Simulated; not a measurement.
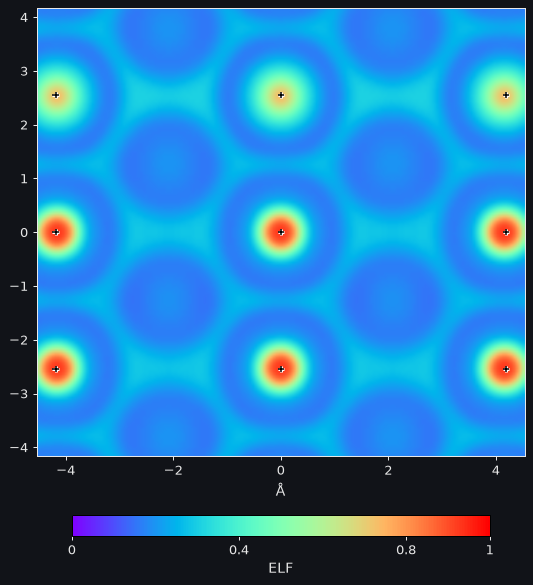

The ELF on a plane through atoms (crosses mark nuclei in the plane).

Theory: DFT PBE, scalar-relativistic, plane waves, PAW.

Candidates:
A. Cu5Ni, a = 4.41 Å, b = 4.41 Å, c = 4.19 Å, α = 90.00°, β = 90.00°, γ = 120.00°. Space group P-62m; a structure generated by program, which may or may not match a known phase; computed without spin polarisation.
B. ZrTiO4, a = 3.92 Å, b = 3.92 Å, c = 10.25 Å, α = 90.00°, β = 90.00°, γ = 90.00°. Space group I-4m2; a structure generated by program, which may or may not match a known phase; computed without spin polarisation.
C. In3GaAs4, a = 6.08 Å, b = 6.08 Å, c = 6.08 Å, α = 90.00°, β = 90.00°, γ = 90.00°. Space group P-43m; a structure generated by program, which may or may not match a known phase.

**Which system is this?**

Candidate A: Cu5Ni on the (110) plane of the conventional cell, which holds Cu and Ni. Cu–Cu (2.55 Å): the ELF is about 0.20 at the midpoint (no shared electron pair shows on this line). Cu–Ni (2.55 Å): the ELF is about 0.25 at the midpoint: no shared electron pair shows on this line.

Wall-clock times: PBE cell relaxation (2 runs, 6 atoms), 15 to 40 s each; PBE single point (8 atoms), 2 min. They ran on 4 threads of various Arm Neoverse processors. This isn't a like-for-like benchmark. The hosts were shared with other jobs. The program was a development build.
